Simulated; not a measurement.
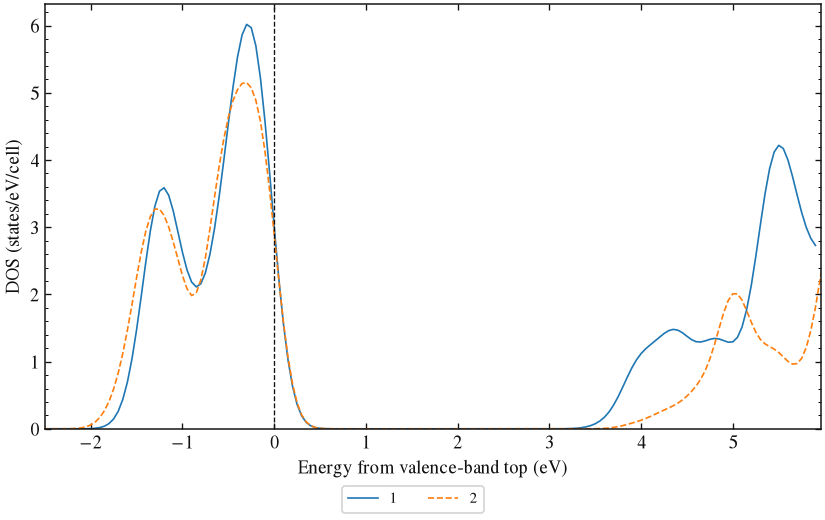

Total densities of states of CaSe, space group R3m (No. 160), 2 atoms in the cell, zincblende type, epitaxial (111) strain −4.2%, by two methods on the same cell. The curves are built from the levels of the k mesh with Gaussians 0.4 eV wide, which also blur the band edges. Each is counted from its own valence-band top.

Q: Which curve is which? The methods: HSE06, r2SCAN.

A: 1 is r2SCAN; 2 is HSE06. r2SCAN gives a gap of 3.59 eV and HSE06 gives a gap of 3.97 eV.

The meshes differ, so part of the difference in shape comes from the coarser one.

Settings. r2SCAN: DFT, r2SCAN, plane waves, PAW, no spin polarisation, 6×6×6 k mesh, 500 eV cutoff. HSE06: DFT, HSE06, plane waves, PAW, no spin polarisation, 4×4×4 k mesh, 420 eV cutoff.

Wall times with 2 atoms in the input: r2SCAN single point, 1.8 s; HSE06 single point, 11 s. They ran on 4 threads (processor not recorded). The times give a sense of scale, and aren't a controlled comparison. The program was a development build.
